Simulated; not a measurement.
# Dielectric response of Ga2O3 (0001) films, part 5 of 7

How well do thin corundum Ga2O3 (0001) films screen a perpendicular field?

Plane-wave DFT, PBE, built-in PAW.

So far. Step 18 (Atoms held, 25 atoms, units 5, field -0.05 V/Å): The dipole is -0.0541 e·Å, and the gap on the mesh 2.665 eV. Step 19 (Response with the atoms held, 25 atoms, units 5): The induced dipole is that of a conductor 9.12 Å thick.

**20. Relaxing in the field, 25 atoms, units 5, field 0.05 V/Å**

This step: plane-wave DFT, PBE, built-in PAW.

The same pair of relaxations in the field for this thickness.

Input file input.yaml:

```yaml
crystal:
  lattice:
    - [4.9799999995, 0.0, 0.0]
    - [-2.4899999998, 4.3128065104, 0.0]
    - [0.0, 0.0, 28.6097]
  atoms:
    - { symbol: Ga, position: [0.6666666667, 0.3333333333, 0.3346790929] }
    - { symbol: O, position: [0.3017105479, -0.0169970705, 0.3386714884] }
    - { symbol: O, position: [0.0169970705, 0.3187076185, 0.3386714884] }
    - { symbol: O, position: [0.6812923815, 0.6982894521, 0.3386714884] }
    - { symbol: Ga, position: [0.3333333333, 0.6666666667, 0.371315103] }
    - { symbol: Ga, position: [0.0, 0.0, 0.3835901686] }
    - { symbol: O, position: [0.0246920566, 0.6681879224, 0.4192771312] }
    - { symbol: O, position: [0.3318120776, 0.3565041342, 0.4192771312] }
    - { symbol: O, position: [0.6434958658, 0.9753079434, 0.4192771312] }
    - { symbol: Ga, position: [0.6666666667, 0.3333333333, 0.4501381482] }
    - { symbol: Ga, position: [0.3333333333, 0.6666666667, 0.4700757823] }
    - { symbol: O, position: [0.9708936928, 0.3333333319, 0.4999999997] }
    - { symbol: O, position: [0.6666666681, 0.6375603609, 0.4999999997] }
    - { symbol: O, position: [0.3624396391, 0.0291063072, 0.4999999997] }
    - { symbol: Ga, position: [0.0, 0.0, 0.529924218] }
    - { symbol: Ga, position: [0.6666666667, 0.3333333333, 0.5498618524] }
    - { symbol: O, position: [0.6898374666, -0.0015212587, 0.5807228683] }
    - { symbol: O, position: [0.0015212587, 0.6913587253, 0.5807228683] }
    - { symbol: O, position: [0.3086412747, 0.3101625334, 0.5807228683] }
    - { symbol: Ga, position: [0.3333333333, 0.6666666667, 0.616409832] }
    - { symbol: Ga, position: [0.0, 0.0, 0.6286848969] }
    - { symbol: O, position: [0.6520409522, 0.6836637369, 0.6613285116] }
    - { symbol: O, position: [0.3163362631, 0.9683772153, 0.6613285116] }
    - { symbol: O, position: [0.0316227847, 0.3479590478, 0.6613285116] }
    - { symbol: Ga, position: [0.6666666667, 0.3333333333, 0.6653209081] }
kpoints:
  mp_grid: { grid: [6, 6, 1] }
hamiltonian:
  xc: pbe
scf:
  occupations: { method: fixed }
  convergence: { dr2_threshold: 1.0e-10 }
efield:
  axis: 3
  dipole_correction: true
  ramp_position: 0.97
  ramp_width: 0.06
  amplitude: 0.05
relax:
  f_tol: 0.0006
  max_steps: 70
output:
  write_potential: true
  write_density: true
  volumetric_format: npy
```

The run is started by

```
$ dft run input.yaml --threads 16 --pin off --max-ram 32768MiB --backend cpu --events-out ev --progress --plain --runs-dir out
```

Numbers of over 12 decimals in the logs are rounded to 6 here.

Output:

```text
[...]
Crystal: 25 atoms, lattice volume = 614.473 Å³
Basis set: ecut = 420 eV, 11993 PW (Γ), exchange–correlation on 72×72×384 points (8 copies of the dense FFT grid, shifted against one another)
Bands: 135, of which v1, the nominal top of the filled ones, is band 110 counted from 1 (109 counted from 0)
Symmetry: 3 space group operations
k-points: 8 of 36 (time reversal used)
[...]
- { symbol: Ga, position: [0.666667, 0.333333, 0.549903] }
[...]
- { symbol: O, position: [0.308549, 0.310152, 0.580694] }
    - { symbol: Ga, position: [0.333333, 0.666667, 0.616416] }
[...]
- { symbol: O, position: [0.652026, 0.683586, 0.661306] }
    - { symbol: O, position: [0.316414, 0.968440, 0.661306] }
    - { symbol: O, position: [0.031560, 0.347974, 0.661306] }
    - { symbol: Ga, position: [0.666667, 0.333333, 0.665495] }
[key lines of the parts left out:]
SCF converged after 6 iterations
Free energy (F): -46346.693912 eV
Fermi energy:    -0.428042 eV
Dipole field:    D = 0.020334 V/Å  (p = 0.069049 e·Å, saw-weighted, corrected)
```

Wall time 52 s (16 threads of Arm Neoverse V1, shared host); peak memory 3.1 GiB; 13 min of CPU time.

Step by step:

```csv
step,energy less that of the first step (eV),largest force component (eV/Å)
1,0.0000,0.0399
2,-0.0003,0.0233
3,-0.0004,0.0068
4,-0.0004,0.0017
5,-0.0004,0.0013
6,-0.0004,0.0009
7,-0.0004,0.0006
8,-0.0004,0.0017
9,-0.0004,0.0001
```

Relaxation steps 6, 8 were tried and not accepted.

The run keeps the 3 symmetry operations that it works with, so distortions that break them were not tested.

Final coordinates:

```xyz
25
Lattice="4.9800 0.0000 0.0000 -2.4900 4.3128 0.0000 0.0000 0.0000 28.6097" Properties=species:S:1:pos:R:3
Ga    2.4900    1.4376    9.5805
O     1.5447   -0.0736    9.6881
O    -0.7086    1.3746    9.6881
O     1.6539    3.0119    9.6881
Ga    0.0000    2.8752   10.6231
Ga    0.0000    0.0000   10.9744
O    -1.5411    2.8811   11.9941
O     0.7654    1.5376   11.9941
O     0.7757    4.2069   11.9941
Ga    2.4900    1.4376   12.8796
Ga    0.0000    2.8752   13.4489
O     4.0051    1.4375   14.3041
O     1.7326    2.7497   14.3041
O     1.7324    0.1256   14.3041
Ga    0.0000    0.0000   15.1618
Ga    2.4900    1.4376   15.7326
O     3.4394   -0.0069   16.6135
O    -1.7137    2.9821   16.6135
O     0.7643    1.3376   16.6135
Ga    0.0000    2.8752   17.6355
Ga    0.0000    0.0000   17.9869
O     1.5450    2.9482   18.9198
O    -0.8357    4.1767   18.9198
O    -0.7093    1.5007   18.9198
Ga    2.4900    1.4376   19.0396
```

The relaxation took 9 steps and lowered the energy by 3.8e-4 eV; the largest force on the free atoms ends at 6.2e-5 eV/Å.

The dipole is 0.0690 e·Å, and the gap on the mesh 2.691 eV.

**21. Relaxing in the field, 25 atoms, units 5, field -0.05 V/Å**

The opposite sign, again from the field-free geometry; the difference of the two cancels what relaxes without a field.

Changes to input.yaml since step 20:

```diff
@@ -43,3 +43,3 @@
   ramp_width: 0.06
-  amplitude: 0.05
+  amplitude: -0.05
 relax:
```

Output:

```text
[...]
Crystal: 25 atoms, lattice volume = 614.473 Å³
Basis set: ecut = 420 eV, 11993 PW (Γ), exchange–correlation on 72×72×384 points (8 copies of the dense FFT grid, shifted against one another)
Bands: 135, of which v1, the nominal top of the filled ones, is band 110 counted from 1 (109 counted from 0)
Symmetry: 3 space group operations
k-points: 8 of 36 (time reversal used)
[...]
- { symbol: O, position: [0.308769, 0.310142, 0.580770] }
    - { symbol: Ga, position: [0.333333, 0.666667, 0.616411] }
    - { symbol: Ga, position: [4.181735518676654e-17, -1.006796862294048e-16, 0.628690] }
    - { symbol: O, position: [0.652049, 0.683741, 0.661370] }
    - { symbol: O, position: [0.316259, 0.968308, 0.661370] }
    - { symbol: O, position: [0.031692, 0.347951, 0.661370] }
    - { symbol: Ga, position: [0.666667, 0.333333, 0.665130] }
[key lines of the parts left out:]
SCF converged after 6 iterations
Free energy (F): -46346.693912 eV
Fermi energy:    -0.428042 eV
Dipole field:    D = -0.020334 V/Å  (p = -0.069049 e·Å, saw-weighted, corrected)
```

Wall time 52 s (16 threads); peak memory 3.1 GiB; 13 min of CPU time.

Step by step:

```csv
step,energy less that of the first step (eV),largest force component (eV/Å)
1,0.0000,0.0399
2,-0.0003,0.0233
3,-0.0004,0.0068
4,-0.0004,0.0017
5,-0.0004,0.0013
6,-0.0004,0.0009
7,-0.0004,0.0006
8,-0.0004,0.0017
9,-0.0004,0.0001
```

Relaxation steps 6, 8 were tried and not accepted.

The run keeps the 3 symmetry operations that it works with, so distortions that break them were not tested.

The relaxation took 9 steps and lowered the energy by 3.8e-4 eV; the largest force on the free atoms ends at 6.1e-5 eV/Å.

The dipole is -0.0690 e·Å, and the gap on the mesh 2.691 eV.

**22. Response with the atoms relaxed, 25 atoms, units 5**

This step: plane-wave DFT, PBE, built-in PAW; response to a field along the normal, atoms relaxed.

Local field over the applied field, running mean. From the potentials at -0.05 and 0.05 V/Å; running mean over 2.238 Å, taken twice. Local field over applied field against z:

```csv
z (Å),local field over applied field
5,1.000
6,0.997
7,0.955
8,0.659
9,0.156
10,-0.0536
11,0.0807
12,0.135
13,0.0300
14,0.0290
15,0.0300
16,0.0603
17,0.139
18,0.0238
19,-0.0208
20,0.360
21,0.800
22,0.994
23,0.998
```

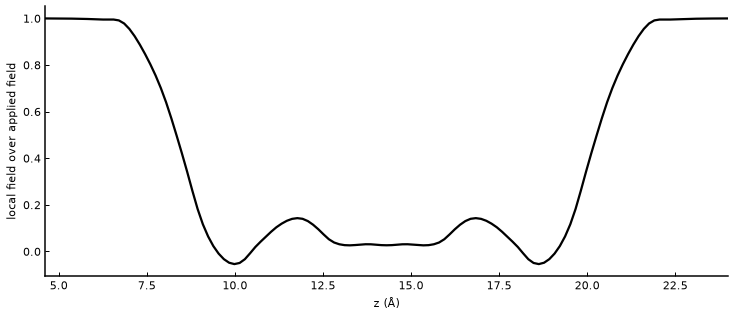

Local field over applied field, plotted against z.

The induced dipole is that of a conductor 11.63 Å thick.

**23. Relaxing the film, 30 atoms, units 6**

This step: plane-wave DFT, PBE, built-in PAW.

System of this step: Ga2O3 (0001), 6 units. The cell holds 30 atoms: 12 Ga and 18 O. Cell: a = 4.980 Å, b = 4.980 Å, c = 30.848 Å, α = 90.0°, β = 90.0°, γ = 120.0°. It derives from Ga2O3 (corundum Ga2O3). Vacuum lies along c.

The next thickness, treated alike, so that differences show the interior and the faces cancel.

Input file input.yaml:

```yaml
crystal:
  lattice:
    - [4.98, 0.0, 0.0]
    - [-2.49, 4.31280651, 0.0]
    - [0.0, 0.0, 30.8480333333]
  atoms:
    - { symbol: Ga, position: [0.66666667, 0.33333333, 0.2917527968] }
    - { symbol: O, position: [0.305, 0.0, 0.3185999972] }
    - { symbol: O, position: [0.0, 0.305, 0.3185999972] }
    - { symbol: O, position: [0.695, 0.695, 0.3185999972] }
    - { symbol: Ga, position: [0.33333333, 0.66666667, 0.3454471976] }
    - { symbol: Ga, position: [0.0, 0.0, 0.3643127979] }
    - { symbol: O, position: [0.02833333, 0.66666667, 0.3911599983] }
    - { symbol: O, position: [0.33333333, 0.36166667, 0.3911599983] }
    - { symbol: O, position: [0.63833333, 0.97166667, 0.3911599983] }
    - { symbol: Ga, position: [0.66666667, 0.33333333, 0.4180071987] }
    - { symbol: Ga, position: [0.33333333, 0.66666667, 0.436872799] }
    - { symbol: O, position: [0.97166667, 0.33333333, 0.4637199994] }
    - { symbol: O, position: [0.66666667, 0.63833333, 0.4637199994] }
    - { symbol: O, position: [0.36166667, 0.02833333, 0.4637199994] }
    - { symbol: Ga, position: [0.0, 0.0, 0.4905671999] }
    - { symbol: Ga, position: [0.66666667, 0.33333333, 0.5094328001] }
    - { symbol: O, position: [0.695, 0.0, 0.5362800006] }
    - { symbol: O, position: [0.0, 0.695, 0.5362800006] }
    - { symbol: O, position: [0.305, 0.305, 0.5362800006] }
    - { symbol: Ga, position: [0.33333333, 0.66666667, 0.563127201] }
    - { symbol: Ga, position: [0.0, 0.0, 0.5819928013] }
    - { symbol: O, position: [0.63833333, 0.66666667, 0.6088400017] }
    - { symbol: O, position: [0.33333333, 0.97166667, 0.6088400017] }
    - { symbol: O, position: [0.02833333, 0.36166667, 0.6088400017] }
    - { symbol: Ga, position: [0.66666667, 0.33333333, 0.6356872021] }
    - { symbol: Ga, position: [0.33333333, 0.66666667, 0.6545528024] }
    - { symbol: O, position: [0.36166667, 0.33333333, 0.6814000028] }
    - { symbol: O, position: [0.66666667, 0.02833333, 0.6814000028] }
    - { symbol: O, position: [0.97166667, 0.63833333, 0.6814000028] }
    - { symbol: Ga, position: [0.0, 0.0, 0.7082472032] }
kpoints:
  mp_grid: { grid: [6, 6, 1] }
hamiltonian:
  xc: pbe
scf:
  occupations: { method: fixed }
  convergence: { dr2_threshold: 1.0e-09 }
efield:
  axis: 3
  dipole_correction: true
  ramp_position: 0.97
  ramp_width: 0.06
relax:
  f_tol: 0.003
  max_steps: 100
output:
  write_potential: true
  write_density: true
  volumetric_format: npy
```

Output:

```text
[...]
Crystal: 30 atoms, lattice volume = 662.547 Å³
Basis set: ecut = 420 eV, 12925 PW (Γ), exchange–correlation on 72×72×432 points (8 copies of the dense FFT grid, shifted against one another)
Bands: 162, of which v1, the nominal top of the filled ones, is band 132 counted from 1 (131 counted from 0)
Symmetry: 3 space group operations
[...]
- { symbol: O, position: [0.022970, 0.357629, 0.612044] }
    - { symbol: Ga, position: [0.666667, 0.333333, 0.645128] }
    - { symbol: Ga, position: [0.333333, 0.666667, 0.656602] }
    - { symbol: O, position: [0.365028, 0.350327, 0.686804] }
    - { symbol: O, position: [0.649673, 0.014701, 0.686804] }
    - { symbol: O, position: [0.985299, 0.634972, 0.686804] }
    - { symbol: Ga, position: [-1.6520530882689998e-17, 0, 0.690366] }
[key lines of the parts left out:]
SCF converged after 6 iterations
Free energy (F): -55616.574088 eV
Fermi energy:    0.269234 eV
Dipole field:    D = 0.000000 V/Å  (p = 0.000000 e·Å, saw-weighted, corrected)
Work function:   Φ+ = 6.6278 eV   Φ− = 6.6278 eV
```

Elapsed: 83 s, on 16 threads; peak memory 3.7 GiB; 21 min of CPU time.

Step by step:

```csv
step,energy less that of the first step (eV),largest force component (eV/Å)
1,0.0000,4.6301
2,-1.9409,2.8559
3,-3.0017,0.9119
4,-3.2578,0.4548
5,-3.2757,0.1092
6,-3.2789,0.0477
7,-3.2792,0.0261
8,-3.2792,0.0047
9,-3.2792,0.0009
```

The run keeps the 3 symmetry operations that it works with, so distortions that break them were not tested.

The atoms that moved most (Å):

```csv
atom,dx,dy,dz,length
Ga30,0.000,0.000,-0.552,0.552
Ga1,0.000,0.000,0.552,0.552
Ga6,0.000,0.000,-0.291,0.291
Ga25,0.000,0.000,0.291,0.291
O3,0.051,0.059,-0.167,0.184
O4,-0.076,0.014,-0.167,0.184
O2,0.026,-0.073,-0.167,0.184
O27,-0.026,0.073,0.167,0.184
```

The relaxation took 9 steps and lowered the energy by 3.3 eV; the largest force on the free atoms ends at 9.3e-4 eV/Å.

The gap is 2.68 eV, with the valence edge 6.63 eV and the conduction edge 3.95 eV under the upper vacuum level.

**24. The relaxed film, single point, 30 atoms, units 6**

The next thickness, treated alike, so that differences show the interior and the faces cancel.

Input file input.yaml:

```yaml
crystal:
  lattice:
    - [4.9799999995, 0.0, 0.0]
    - [-2.4899999998, 4.3128065104, 0.0]
    - [0.0, 0.0, 30.8480333333]
  atoms:
    - { symbol: Ga, position: [0.6666666667, 0.3333333333, 0.3096336078] }
    - { symbol: O, position: [0.3016391014, -0.0169932133, 0.3131960093] }
    - { symbol: O, position: [0.0169932133, 0.3186323148, 0.3131960093] }
    - { symbol: O, position: [0.6813676852, 0.6983608986, 0.3131960093] }
    - { symbol: Ga, position: [0.3333333333, 0.6666666667, 0.3433977507] }
    - { symbol: Ga, position: [0.0, 0.0, 0.3548717913] }
    - { symbol: O, position: [0.0242957123, 0.6679918965, 0.3879563047] }
    - { symbol: O, position: [0.3320081035, 0.3563038158, 0.3879563047] }
    - { symbol: O, position: [0.6436961842, 0.9757042877, 0.3879563047] }
    - { symbol: Ga, position: [0.6666666667, 0.3333333333, 0.4169665071] }
    - { symbol: Ga, position: [0.3333333333, 0.6666666667, 0.4347111738] }
    - { symbol: O, position: [0.9712983221, 0.335314142, 0.462899983] }
    - { symbol: O, position: [0.664685858, 0.6359841801, 0.462899983] }
    - { symbol: O, position: [0.3640158199, 0.0287016779, 0.462899983] }
    - { symbol: Ga, position: [0.0, 0.0, 0.4897020183] }
    - { symbol: Ga, position: [0.6666666667, 0.3333333333, 0.5102979833] }
    - { symbol: O, position: [0.6953683439, -0.0019808085, 0.5371000178] }
    - { symbol: O, position: [0.0019808085, 0.6973491524, 0.5371000178] }
    - { symbol: O, position: [0.3026508476, 0.3046316561, 0.5371000178] }
    - { symbol: Ga, position: [0.3333333333, 0.6666666667, 0.5652888267] }
    - { symbol: Ga, position: [0.0, 0.0, 0.5830334933] }
    - { symbol: O, position: [0.642370955, 0.6653414364, 0.612043695] }
    - { symbol: O, position: [0.3346585636, 0.9770295187, 0.612043695] }
    - { symbol: O, position: [0.0229704813, 0.357629045, 0.612043695] }
    - { symbol: Ga, position: [0.6666666667, 0.3333333333, 0.6451282078] }
    - { symbol: Ga, position: [0.3333333333, 0.6666666667, 0.6566022489] }
    - { symbol: O, position: [0.3650275661, 0.3503265468, 0.6868039901] }
    - { symbol: O, position: [0.6496734532, 0.0147010193, 0.6868039901] }
    - { symbol: O, position: [0.9852989807, 0.6349724339, 0.6868039901] }
    - { symbol: Ga, position: [0.0, 0.0, 0.6903663912] }
kpoints:
  mp_grid: { grid: [6, 6, 1] }
hamiltonian:
  xc: pbe
scf:
  occupations: { method: fixed }
  convergence: { dr2_threshold: 1.0e-09 }
efield:
  axis: 3
  dipole_correction: true
  ramp_position: 0.97
  ramp_width: 0.06
output:
  eigenvalues: true
  write_potential: true
  write_density: true
  volumetric_format: npy
```

Output:

```text
[...]
Crystal: 30 atoms, lattice volume = 662.547 Å³
Basis set: ecut = 420 eV, 12925 PW (Γ)
Bands: 162, of which v1, the nominal top of the filled ones, is band 132 counted from 1 (131 counted from 0)
Symmetry: 3 space group operations
k-points: 8 of 36 (time reversal used)
[...]
k-point 0: bands = [... 128 lower, 0.2429, 0.2429, 0.2604, 0.2604, 2.9520, 3.5334, 4.4703, 5.4726, ... 26 higher]
  k-point 1: bands = [... 128 lower, 0.1157, 0.1557, 0.2042, 0.2321, 3.6366, 4.0185, 4.8041, 5.7121, ... 26 higher]
  k-point 2: bands = [... 128 lower, -0.0694, 0.0296, 0.0803, 0.1566, 4.7684, 4.8461, 5.4683, 6.1085, ... 26 higher]
  k-point 7: bands = [... 128 lower, -0.0258, 0.0954, 0.1458, 0.1458, 5.2259, 5.2259, 6.2988, 6.4589, ... 26 higher]
[key lines of the parts left out:]
SCF converged after 9 iterations
Free energy (F): -55616.574483 eV
Fermi energy:    0.269273 eV
Dipole field:    D = -0.000000 V/Å  (p = -0.000000 e·Å, saw-weighted, corrected)
Work function:   Φ+ = 6.6278 eV   Φ− = 6.6278 eV
```

Run time: 14 s. Hardware: 16 threads; peak memory 3.6 GiB; 3.7 min of CPU time.

The gap is 2.68 eV, with the valence edge 6.63 eV and the conduction edge 3.95 eV under the upper vacuum level.

**25. Atoms held, 30 atoms, units 6, field 0.05 V/Å**

Changes to input.yaml since step 24:

```diff
@@ -42,3 +42,3 @@
   occupations: { method: fixed }
-  convergence: { dr2_threshold: 1.0e-09 }
+  convergence: { dr2_threshold: 1.0e-10 }
 efield:
@@ -48,4 +48,4 @@
   ramp_width: 0.06
+  amplitude: 0.05
 output:
-  eigenvalues: true
   write_potential: true
```

Output:

```text
[...]
Crystal: 30 atoms, lattice volume = 662.547 Å³
Basis set: ecut = 420 eV, 12925 PW (Γ)
Bands: 162, of which v1, the nominal top of the filled ones, is band 132 counted from 1 (131 counted from 0)
Symmetry: 3 space group operations
k-points: 8 of 36 (time reversal used)
[...]
k-point 0: bands = [... 128 lower, 0.1953, 0.1953, 0.3102, 0.3102, 2.9476, 3.5353, 4.4703, 5.4711, ... 26 higher]
  k-point 1: bands = [... 128 lower, 0.0960, 0.1492, 0.1981, 0.2698, 3.6291, 4.0232, 4.8043, 5.7109, ... 26 higher]
  k-point 2: bands = [... 128 lower, -0.0692, 0.0140, 0.0919, 0.1699, 4.7260, 4.8861, 5.4679, 6.1084, ... 26 higher]
  k-point 7: bands = [... 128 lower, -0.0353, 0.1074, 0.1074, 0.1883, 5.1457, 5.3056, 6.2976, 6.4552, ... 26 higher]
[key lines of the parts left out:]
SCF converged after 15 iterations
Free energy (F): -55616.576099 eV
Fermi energy:    0.310176 eV
Dipole field:    D = 0.017649 V/Å  (p = 0.064621 e·Å, saw-weighted, corrected)
```

Run time: 18 s. Hardware: 16 threads; peak memory 3.6 GiB; 4.6 min of CPU time.

The dipole is 0.0646 e·Å, and the gap on the mesh 2.637 eV.

**26. Atoms held, 30 atoms, units 6, field -0.05 V/Å**

Changes to input.yaml since step 25:

```diff
@@ -48,3 +48,3 @@
   ramp_width: 0.06
-  amplitude: 0.05
+  amplitude: -0.05
 output:
```

Output:

```text
[...]
Crystal: 30 atoms, lattice volume = 662.547 Å³
Basis set: ecut = 420 eV, 12925 PW (Γ)
Bands: 162, of which v1, the nominal top of the filled ones, is band 132 counted from 1 (131 counted from 0)
Symmetry: 3 space group operations
k-points: 8 of 36 (time reversal used)
[...]
k-point 0: bands = [... 128 lower, 0.1953, 0.1953, 0.3102, 0.3102, 2.9476, 3.5353, 4.4703, 5.4711, ... 26 higher]
  k-point 1: bands = [... 128 lower, 0.0960, 0.1492, 0.1981, 0.2698, 3.6291, 4.0232, 4.8043, 5.7109, ... 26 higher]
  k-point 2: bands = [... 128 lower, -0.0692, 0.0140, 0.0919, 0.1699, 4.7260, 4.8861, 5.4679, 6.1084, ... 26 higher]
  k-point 7: bands = [... 128 lower, -0.0353, 0.1074, 0.1074, 0.1883, 5.1457, 5.3056, 6.2976, 6.4552, ... 26 higher]
[key lines of the parts left out:]
SCF converged after 15 iterations
Free energy (F): -55616.576099 eV
Fermi energy:    0.310176 eV
Dipole field:    D = -0.017649 V/Å  (p = -0.064621 e·Å, saw-weighted, corrected)
```

Wall time 18 s (16 threads); peak memory 3.6 GiB.

The dipole is -0.0646 e·Å, and the gap on the mesh 2.637 eV.

**27. Response with the atoms held, 30 atoms, units 6**

This step: plane-wave DFT, PBE, built-in PAW; response to a field along the normal, atoms held.

Local field over the applied field, running mean. From the potentials at -0.05 and 0.05 V/Å; running mean over 2.238 Å, taken twice. The local field over applied field by z:

```csv
z (Å),local field over applied field
5,0.999
6,0.992
7,0.935
8,0.745
9,0.461
10,0.263
11,0.211
12,0.215
13,0.223
14,0.226
15,0.227
16,0.226
17,0.226
18,0.222
19,0.214
20,0.212
21,0.283
22,0.503
23,0.783
24,0.951
25,0.994
26,0.999
```

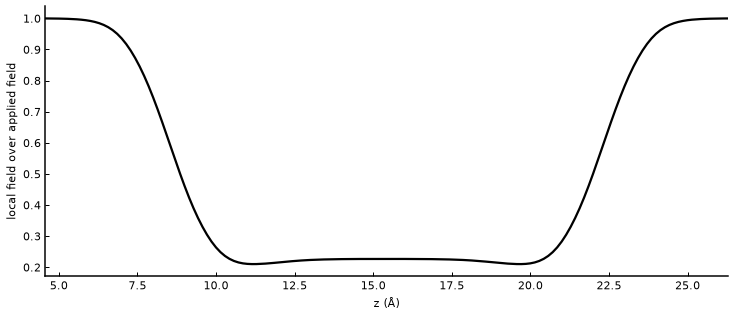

Local field over applied field against z.

The induced dipole is that of a conductor 10.89 Å thick.

(Continued in part 6 of 7.)

[Logs are printed without paths, hosts, clocks, repeated set-up lines and the standing remarks that a program may print on its own settings, such as how far it seeks lower states.]

[Hosts, paths, dates, database ids (printed as entryN), source tags and the programs' standing remarks are cut or masked in the printed files.]

[Maps of the electrostatic potential energy from the program leave out the sawtooth potential of an applied field or a dipole correction, so their vacuum need not be flat; planar profiles and work functions include it.]
